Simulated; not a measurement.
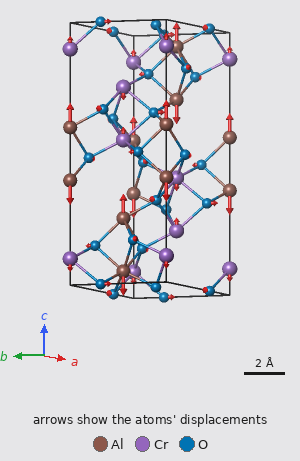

One vibrational mode of solid AlCrO3 (a generated structure) at the zone centre. The red arrows give the relative displacements of the atoms. A ball-and-stick model of the conventional cell (3 times the calculation's cell), seen from a free direction. Lengths and directions refer to the drawn axes.

Level of theory: DFT PBE, scalar-relativistic, plane waves, PAW. Settings: plane-wave cutoff 420 eV; k-point mesh 6 × 6 × 6; occupations gaussian; smearing width 0.02 eV; collinear spin.

Frequencies are those without the non-analytic (LO–TO) term.

Describe the mode and give its frequency.

Answer. This is the A₁ mode at 487 cm⁻¹, optical level 10 of 18, counted from below, Raman-active by symmetry. Atoms of one kind move against one another, with no net shift of any sublattice; it stretches the Al–O bonds (1.99 Å); the kinetic energy is shared as Al 68 %, Cr 19 %, O 13 %.

Cost: the PBE phonon run behind this took 13 min on 4 threads of Intel Xeon 6975P-C (Granite Rapids), with a peak memory of 3.3 GiB. The host was shared, and the program was a development build.
